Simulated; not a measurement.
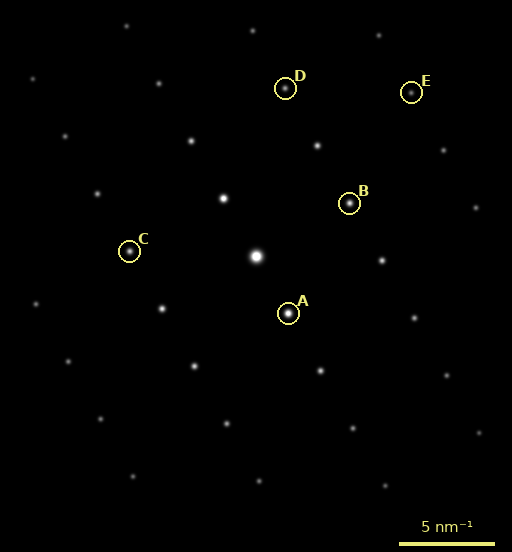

The pattern is a kinematic simulation for 80 kV electrons (no multiple scattering; isotropic B = 0.5 Å²). The zone axis points towards the electron source and the pattern is seen from the source side.

Y, space group Fm-3m (No. 225), a = 4.982 Å. Structure: the geometry relaxed with DFT, PBEsol, plane waves (420 eV) with PAW, scalar-relativistic; the starting structure was generated, so it need not be a known form of this composition.

Spot A is indexed -1 1 1 and spot B 0 -2 2.

**Give hkl for C, D, E.**

C = −A − B = 1 1 -3 (d = 1.502 Å). D = −2A + B = 2 -4 0 (d = 1.114 Å). E = −A + 2B = 1 -5 3 (d = 0.842 Å).

**Find the zone axis.**

The cross product of A and B is parallel to [211]; every spot obeys hu + kv + lw = 0.

The PBEsol relaxation behind this took 3 s on 2 threads (processor not recorded). The program was a development build.
